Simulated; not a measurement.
# Cr: 7 runs along one coordinate

System: Cr (4 atoms in the cell).
Method: DFT, revPBE, plane waves (420 eV) with PAW, scalar-relativistic, spin-polarised.

The 7 runs differ only in the geometry, by an even scaling of the cell at fixed fractional positions.

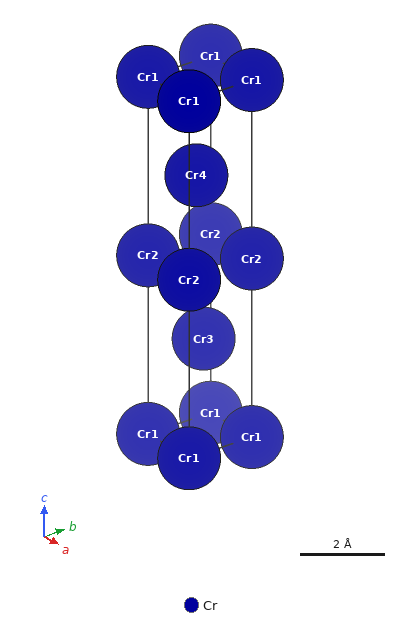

Figure 1. The structure of run 4 (spheres-only view of the cell of the calculation, seen slightly off an axis; atoms are numbered from 1 in the order of the input).

**Input of run 4**
```yaml
crystal:
  lattice:
    - [2.5095438486, 0.0, 0.0]
    - [-1.2547719243, 2.1733287248, 0.0]
    - [0.0, 0.0, 8.861797062]
  atoms:
    - { symbol: Cr, position: [1.0, 1.0, 1.0], spin: 1.5 }
    - { symbol: Cr, position: [1.0, 1.0, 0.5], spin: 1.5 }
    - { symbol: Cr, position: [0.3333333333, 0.6666666667, 0.25], spin: 1.5 }
    - { symbol: Cr, position: [0.6666666667, 0.3333333333, 0.75], spin: 1.5 }
hamiltonian:
  xc: revpbe
  pseudopotentials:
    kind: paw
    paw:
      Cr: "pseudopotentials/Cr.paw"
basis:
  ecutwfc: 420
  fft_grid_basis: typed
kpoints:
  mp_grid: { grid: [16, 16, 4], shift: [0, 0, 0] }
magnetization:
  spin_polarized: true
scf:
  occupations: { method: fermi_dirac, width: 0.05 }
  lower_state_search: "off"
output:
  stress: true
```

Lattice vectors (Å) and fractional positions of run 4:
```
   2.509544    0.000000    0.000000
  -1.254772    2.173329    0.000000
   0.000000    0.000000    8.861797
Cr  1.000000  1.000000  1.000000
Cr  1.000000  1.000000  0.500000
Cr  0.333333  0.666667  0.250000
Cr  0.666667  0.333333  0.750000
```

Run 5 differs from it as follows:
```diff
-    - [2.5095438486, 0.0, 0.0]
-    - [-1.2547719243, 2.1733287248, 0.0]
-    - [0.0, 0.0, 8.861797062]
+    - [2.5425679495, 0.0, 0.0]
+    - [-1.2712839748, 2.2019284351, 0.0]
+    - [0.0, 0.0, 8.9784130281]
```

**Results, with one run withheld**

| run | volume per atom (Å³) | free energy per atom, from the lowest run given (meV) | pressure (GPa) |
| --- | --- | --- | --- |
| 1 | 10.633 | 153.63 | 37.80 |
| 2 | 11.117 | 63.42 | 22.54 |
| 3 | 11.600 | 14.79 | 10.13 |
| 4 | 12.083 | 0.00 | 0.03 |
| 5 | 12.567 | ? | ? |
| 6 | 13.050 | 47.80 | −14.84 |
| 7 | 13.533 | 100.98 | −20.22 |

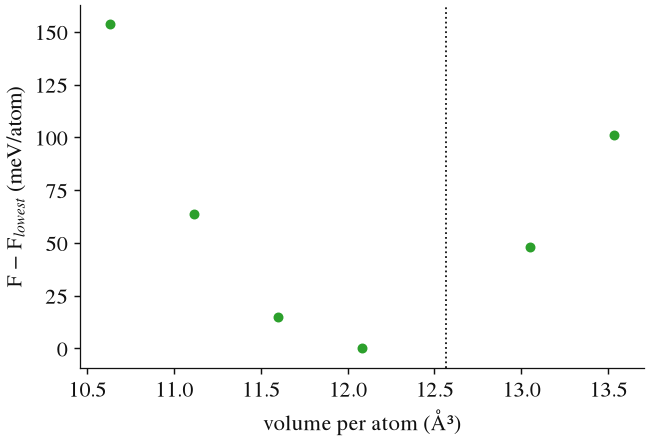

Figure 2. Free energy per atom of the runs given; the dotted line marks run 5.

Estimate the energy of run 5 from the others.

A cubic polynomial in V^(−2/3) (the Birch–Murnaghan form), fitted to the 6 runs given, misses them by at most 0.07 meV per atom. With x = V^(−2/3) − 0.19152 Å⁻², it reads F = 1.4599 + 1747.5 x + 5.3425e+05 x² + 1.8209e+05 x³ (meV per atom). At run 5 it gives 12.71 meV per atom, and the run itself gives 12.73. The slope of the fit gives a pressure −dF/dV of −8.16 GPa there, and the run prints −8.18 GPa. The fit has its minimum at 12.086 Å³ per atom, where V d²F/dV² gives 227 GPa. Cell shape and fractional positions are held, so this is the stiffness under even scaling; the relaxed bulk modulus wasn't computed.

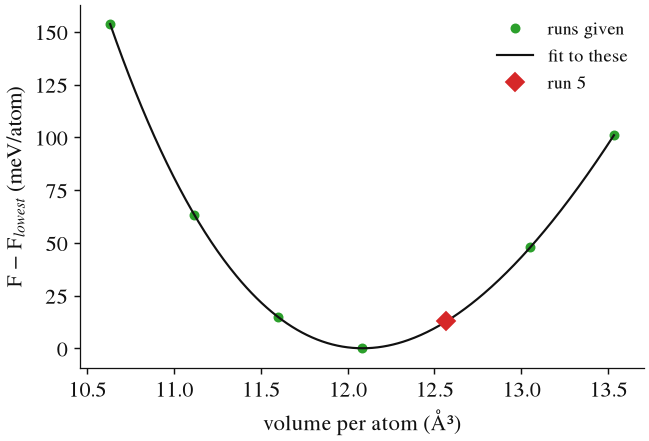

Figure 3. The fit and the withheld run.

**Output, shortened to warnings, some set-up lines, iterations and results (run 5)**
```
WARN: the starting moments were not kept: the SCF closed with an absolute magnetisation of 3.6e-5 μB, where they sum to 6 μB in size (4 sites). That is at most 0.1 of that sum. Measured as dr2_m measures the in/out step, that magnetisation stands 3.3e-10 eV from none, at or under the dr2_threshold of 1.0e-7 eV: it is no larger than a step whose dr2_m would equal this threshold. The system may …
Basis set: ecut = 420 eV, 997 PW (Γ)
Symmetry: 24 space group operations
k-points: 90 of 1024
Initial density: superposition of atomic densities (chi_scale 0.1, normalization cell)
[...]
SCF iter   1: F=—  HF=-13527.472847 eV  |F-HF|=—  |Δ(HF+E_count)|=         —  Δρ=1.95e-1 (↑1.95e-1 ↓5.59e-2)  dr2=2.29e1  dr2_m=3.30e0  M=2.951 μB ∫|m|=2.953 μB  β_m=0.30  …
SCF iter   2: F=—  HF=-13523.234791 eV  |F-HF|=—  |Δ(HF+E_count)|=    4.24e0  Δρ=1.08e-1 (↑1.08e-1 ↓3.55e-2)  dr2=6.10e0  dr2_m=1.42e0  M=3.006 μB ∫|m|=3.011 μB  β_m=0.30  …
SCF iter   3: F=—  HF=-13521.974856 eV  |F-HF|=—  |Δ(HF+E_count)|=    1.26e0  Δρ=4.48e-2 (↑3.62e-2 ↓4.48e-2)  dr2=1.15e0  dr2_m=5.20e-1  M=3.145 μB ∫|m|=3.149 μB  β_m=0.30  …
SCF iter   4: F=—  HF=-13522.198043 eV  |F-HF|=—  |Δ(HF+E_count)|=   2.23e-1  Δρ=5.58e-2 (↑5.58e-2 ↓5.17e-2)  dr2=6.56e0  dr2_m=4.43e-1  M=2.829 μB ∫|m|=2.835 μB  β_m=0.30  …
SCF iter   5: F=—  HF=-13521.967610 eV  |F-HF|=—  |Δ(HF+E_count)|=   2.30e-1  Δρ=3.29e-2 (↑3.29e-2 ↓2.29e-2)  dr2=5.57e-2  dr2_m=3.54e-1  M=2.553 μB ∫|m|=2.560 μB  β_m=0.30  …
[... 19 lines ...]
SCF iter  25: F=-13522.176375 eV  HF=-13522.176375 eV  |F-HF|=3.67e-9  |Δ(HF+E_count)|=   2.09e-8  Δρ=4.05e-6 (↑4.05e-6 ↓2.72e-6)  dr2=8.45e-9  dr2_m=3.80e-9  M=-0.000 μB …
SCF iter  26: F=-13522.176375 eV  HF=-13522.176376 eV  |F-HF|=2.21e-8  |Δ(HF+E_count)|=   1.85e-8  Δρ=5.04e-6 (↑5.04e-6 ↓2.80e-6)  dr2=2.54e-8  dr2_m=1.87e-9  M=-0.000 μB …
SCF iter  27: F=-13522.176375 eV  HF=-13522.176376 eV  |F-HF|=1.24e-8  |Δ(HF+E_count)|=  6.08e-10  Δρ=2.74e-6 (↑2.74e-6 ↓1.87e-6)  dr2=1.32e-8  dr2_m=6.03e-10  M=-0.000 μB …
SCF iter  28: F=-13522.176376 eV  HF=-13522.176376 eV  |F-HF|=2.08e-9  |Δ(HF+E_count)|=  5.44e-10  Δρ=1.15e-6 (↑1.15e-6 ↓9.10e-7)  dr2=2.13e-9  dr2_m=4.27e-11  M=-0.000 μB …
SCF 1 converged in 28 iterations: F = -13522.176376 eV  dr2 = 2.13e-9
SCF converged after 28 iterations
Magnetization: -0.0000 μB (28.0000 up, 28.0000 down)
Absolute magnetization: 0.0000 μB (∫|ρ↑−ρ↓|, with the PAW one-centre terms)
Spin contamination: 0.0000 ħ² per cell (⟨S²⟩ above its minimum at these occupations)
Per-site moments (μB) at R_I (Å): [(-1.1541443961920463e-5, 1.0488092791651515), (-1.1541443961980375e-5, 1.0488092791651515), (3.4181867975302414e-6, 1.0488092791651515), (3.4181867973727936e-6, 1.0488092791651515)]
Free energy (F): -13522.176376 eV
Harris-Foulkes:  -13522.176376 eV  (|F-HF|=2.08e-9)
Internal energy: -13522.120671 eV  (E = F + TS)
E sigma→0 (E₀):  -13522.148523 eV
Entropy (-TS):   -0.055704 eV (-13.926 meV/atom)
Fermi energy:    17.530949 eV
--- Per-component energies (eV) ---
  E_band       = -666.581164
  E_kinetic    = 1367.074259
  E_local      = -5010.864063  (includes V_loc(G=0)·N_el)
  E_nonlocal   = 311.600685
  E_hartree    = 2165.743897
  E_xc         = -558.073947
  E_vxc        = -710.998832  (∫ρ·V_xc dr)
  E_paw        = -4791.505636  (= ΣΔE_a)
  E_vpaw       = -954.882007  (= ΣTr[D̂ρ^β])
  E_aug_tail   = 0.001636  (compensation charges beyond the density's cutoff)
  E_ewald      = -7005.951806
  E_core_change = -0.145697  (= ΣΔE_core)
  E_smearing   = -0.055704  (= −TS)
  E_closure    = 0.000000  (closes the sum)
  Σ components = -13522.176376   (vs F -13522.176376, Δ=0.00e0)
--- Stress (GPa, compression-positive) ---
       -8.335082       0.000000       0.000000
        0.000000      -8.335082       0.000000
        0.000000       0.000000      -7.863304
  P = ⅓ Tr σ = -8.1778 GPa (-81.778 kbar)
```

The program warns: starting moments were lost or changed.

Cost: 7 timed runs behind this (revPBE equation of state; inputs of 4 atoms) took 19 to 33 s of wall time each (median 23 s), on 2 threads of Arm Neoverse V1. The hosts were shared with other jobs. The program was a development build.
